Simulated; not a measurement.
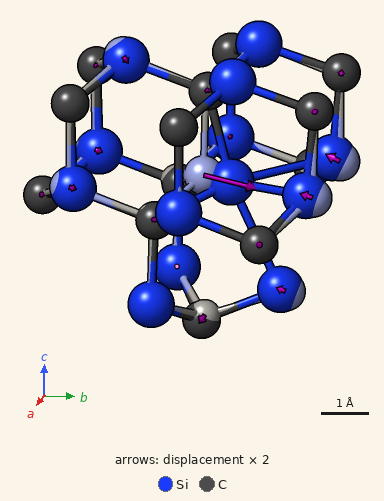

A relaxation of a defect cell of composition Si$_{96}$C$_{95}$ (cell charge −2). The starting structure is drawn faded, the final one solid; purple arrows show the displacements, 2 times their true length.

A ball-and-stick model of the atoms within 4.2 Å of the atom that moves most (axes of the cell of the calculation (origin shifted)), seen slightly off an axis.

Computed with an electronic-structure code, DFT, PBEsol, PAW, plane waves. Set-up: plane-wave cutoff 420 eV; k-point mesh 1 × 1 × 1; mesh shifted by (0.25, 0.25, 0.25); no spin polarisation; atoms relaxed in a fixed cell; force threshold 0.03 eV/Å; at most 80 steps.

### Which element moves most?

Silicon: up to 0.61 Å, against 0.13 Å for carbon.

### What happened in the run?

After 8 geometry steps the energy has fallen by 3.829 eV per cell of the calculation. Largest force component: 2 eV/Å at the start, 0.029 eV/Å at the end. The largest move is that of a Si atom, 0.61 Å along [0 3 −1]. By element the largest moves are Si 0.61 Å, C 0.13 Å. The lattice vectors keep their values. Near-neighbour distances that change, for instance: Si–Si 3.103 → 2.477 Å, Si–Si 3.086 → 2.463 Å, Si–Si 3.072 → 2.575 Å, Si–Si 3.052 → 3.503 Å. New near contacts form: Si–Si (3.09 → 2.46 Å), Si–Si (3.10 → 2.48 Å). Bond angles that change, for instance: C–Si–C 113.1° → 91.6°, Si–C–Si 108.2° → 122.8°, C–Si–C 108.5° → 94.2°.

Limits of the set-up: the cell is charged, on a uniform background, and energies carry no finite-size correction.

Run time: the PBEsol relaxation behind this (191 atoms in its input) needed 25 s of wall time on one NVIDIA GB300 GPU, with 32 threads of Arm Neoverse V2. Launch command: `dft run in.yaml --threads 32 --pin off --max-ram 171000MiB --runs-dir r --events-out ev --progress --plain --backend cuda --devices 0,`. The host was shared, and the program was a development build.
